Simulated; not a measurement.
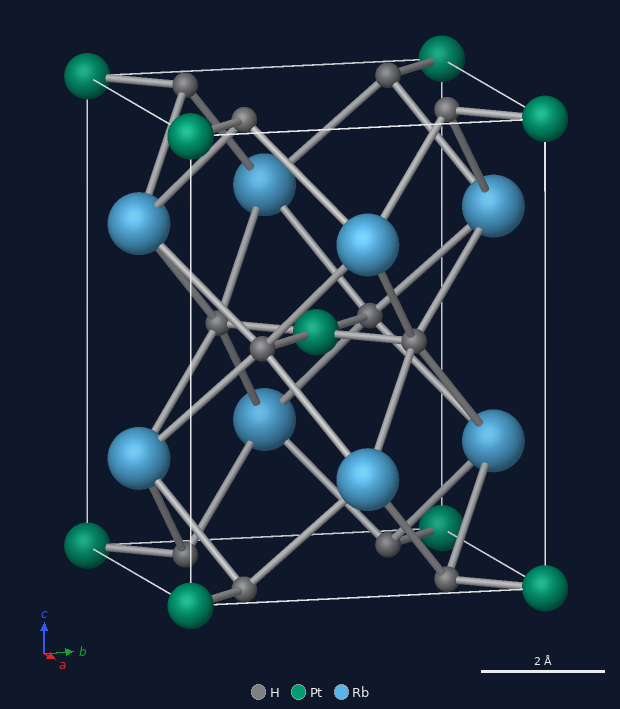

An orthographic ball-and-stick view of the structure, slightly off an axis. The conventional unit cell is outlined; an atom on or near a face, edge or corner is repeated at each equivalent position. Cell: a = 6.01 Å, b = 6.01 Å, c = 7.76 Å, α = 90.00°, β = 90.00°, γ = 90.00°.

The geometry is that of a generated cell, made by putting these elements into a known structure type (the compound may or may not exist in this form), without relaxation. It was the input of a calculation with the program.

Q: Describe the arrangement of the atoms.

A: It has the composition Rb2H4Pt. The atoms follow space group I4/mmm (No. 139); the Bravais lattice is body-centred tetragonal. With Z = 2, the cell contains 4 Rb, 8 H, 2 Pt. The neighbours of H are four Rb and one Pt in a distorted square pyramidal arrangement (about 2.9 Å to Rb, 1.8 Å to Pt). Pt bonds to four H in a square planar arrangement at about 1.8 Å. About every Rb there are eight H in a distorted cubic arrangement at about 2.9 Å. The bonds build a three-dimensional framework.

Results below were computed with an electronic-structure code, DFT, PAW plane waves, PBE; the settings were wavefunction cutoff 420 eV, k-points about 0.25 Å⁻¹ apart, Fermi-Dirac smearing of 0.04 eV, no spin polarisation.

Q: What is the band gap, if any?

A: A semiconductor at this level, with a gap of 2.68 eV on the k-mesh.

Q: What are the atomic charges by Bader's partition?

A: Rb +0.79 e; H -0.34 e; Pt -0.21 e.

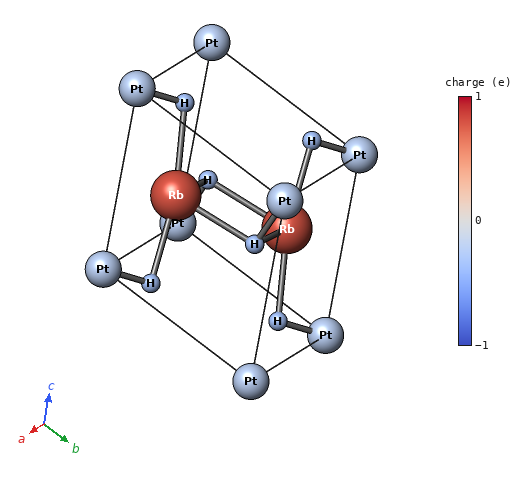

The atoms coloured by those charges. The run's cell of 7 atoms is drawn, so axes and origin can differ from the first picture.

Q: Are forces and stress small enough to call this relaxed?

A: No. The largest force is 1.69 eV/Å, on H. The pressure is -2.8 GPa. The stress isn't hydrostatic: its largest component is 5.5 GPa in size.

Cost: the run behind this (7 atoms in its input) took 55 s of wall time on one thread (processor not recorded). The program was a development build.
